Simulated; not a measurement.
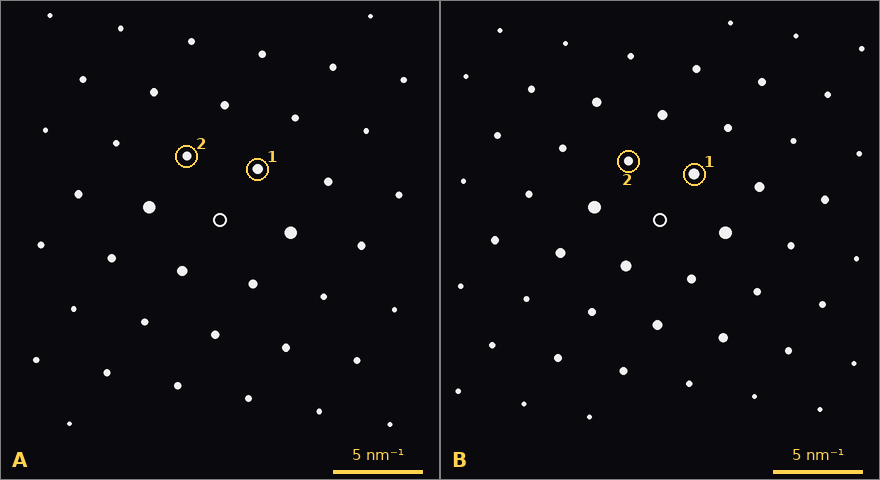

Kinematic electron diffraction patterns (120 kV, B = 0.5 Å², same scale) along [101] of the run's own cell, for the start and the end of one relaxation of CeO2 with DFT PBEsol, scalar-relativistic, plane waves, PAW. k mesh 12×12×8. The start is a generated model structure, and the relaxation ends in the nearest stationary point of its symmetry, not necessarily the ground state. Spot 1 is 0 -1 0 and spot 2 is 1 -1 -1 in both.

Start structure:

```
CELL_PARAMETERS angstrom
3.23413 0.00000 0.00000
-1.61707 2.80084 0.00000
0.00000 0.00000 5.21733
ATOMIC_POSITIONS crystal
Ce 0.00000 0.00000 0.00000
O 0.33333 0.66667 0.25200
O 0.66667 0.33333 0.74800
```

Which pattern belongs to the start structure, and which to the relaxed one?

A is the start: its cell gives d(1) = 2.801 Å, d(2) = 2.468 Å and an angle of 63.9°. B is the relaxed structure, with d(1) = 3.102 Å (+10.8 %), d(2) = 2.657 Å (+7.7 %) and 64.6°.

Name reflections whose intensity changes strongly on relaxation.

2 -1 -2 goes from 4.7 to 11 % of the strongest spot; 1 1 -1 goes from 20 to 39 % of the strongest spot; 2 1 -2 goes from 8 to 16 % of the strongest spot.

What did the relaxation do to the structure and the energy?

The volume changed by +21.0 % to 19.06 Å³ an atom; with the mean shift removed, the atoms moved by up to 0.41 Å relative to the cell; the space group stayed P-3m1 (No. 164); the free energy fell by 640 meV an atom. Relaxed cell: a = 3.582 Å, b = 3.582 Å, c = 5.147 Å, α = 90.00°, β = 90.00°, γ = 120.00°.

Run time: the PBEsol cell relaxation behind this (3 atoms in its input) needed 52 s (wall time) on 4 threads of Arm Neoverse V1, with a peak memory of 0.48 GiB. Launch command: `dft run input.yaml --threads 4 --pin off --max-ram 8192MiB --backend cpu --events-out ev --progress --plain --runs-dir out`. The host was shared, so the time is rough. The program was a development build.
